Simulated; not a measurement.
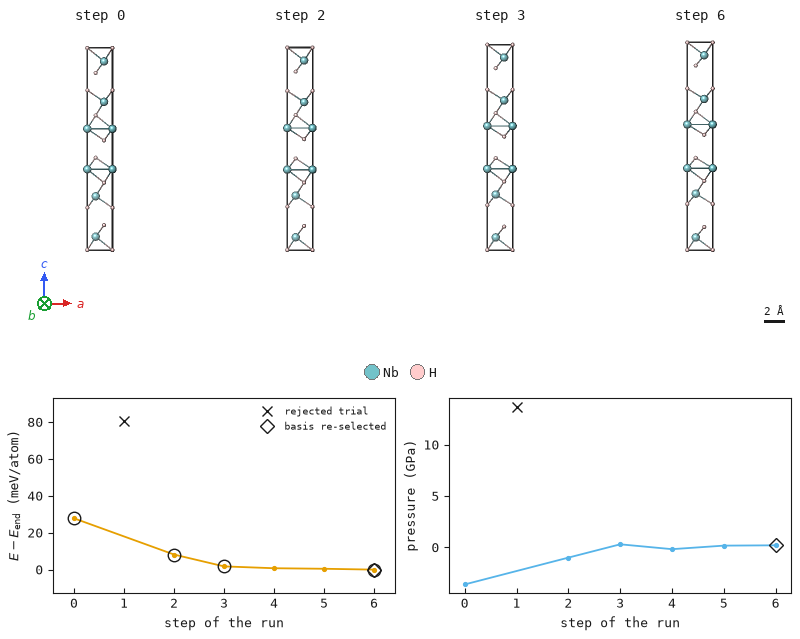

Frames of a relaxation of solid Nb₂H₃ (built on the tetradymite_166 type) (coarse preliminary run), marked on the history of the run. Style: ball-and-stick. Shown: the conventional cell (3 times the calculation's cell), along the b axis. Lengths and directions refer to the drawn axes.

Case: tetradymite type (R-3m, No. 166).

Theory: DFT PBE, scalar-relativistic, plane waves, PAW. Settings: plane-wave cutoff 420 eV; k-point mesh 6 × 6 × 6; occupations gaussian; smearing width 0.1 eV; no spin polarisation; cell and atoms relaxed; force threshold 0.04 eV/Å; at most 70 steps.

What happens along the run?

The largest moves relative to the cell, 0.26 Å, are those of H atoms. By element the largest moves are H 0.26 Å, Nb 0.11 Å. The drawn cell changes as follows: a = b 2.933 → 2.961 Å (+1.0 %), c 20.394 → 20.941 Å (+2.7 %); the volume changes by +4.7 %. Among the contacts that change: Nb–Nb 3.203 → 3.087 Å, H–Nb 2.056 → 2.005 Å, H–Nb 2.172 → 2.139 Å, Nb–Nb 2.933 → 2.961 Å. Among the angles between lasting bonds that change: Nb–H–Nb 91.0° → 95.2°, Nb–H–Nb 95.0° → 92.4°, Nb–H–Nb 85.0° → 87.6°. The space group stays R-3m (No. 166). Over 4 accepted moves (6 points after the start) the energy falls by 27.8 meV per atom. The largest force component goes from 0.5 to 0.001 eV/Å. The pressure goes from −3.61 to 0.20 GPa. The line search rejected the trial step at point 1 of the run, counted from 0. At 1 point the geometry stayed and the basis and grid were re-selected for the new cell (energy shift of 0.5 meV per atom at most each time). Energy changes below include the shifts from bases selected anew. From step 0 to 2: H atoms move most (0.09 Å), volume +0.8 %, energy −19.6 meV per atom. From step 2 to 3: H atoms move most (0.10 Å), volume +2.0 %, energy −6.4 meV per atom. From step 3 to 6: H atoms move most (0.06 Å), volume +1.8 %, energy −1.8 meV per atom.

The PBE cell relaxation behind this (5 atoms in its input) took 12 s of wall time on one thread of Arm Neoverse V2, with a peak memory of 0.33 GiB. The command was `dft run input.yaml --threads 1 --pin off --max-ram 2560MiB --backend cpu --events-out ev --progress --plain --runs-dir out`. The host was shared, so the time is rough. The program was a development build.
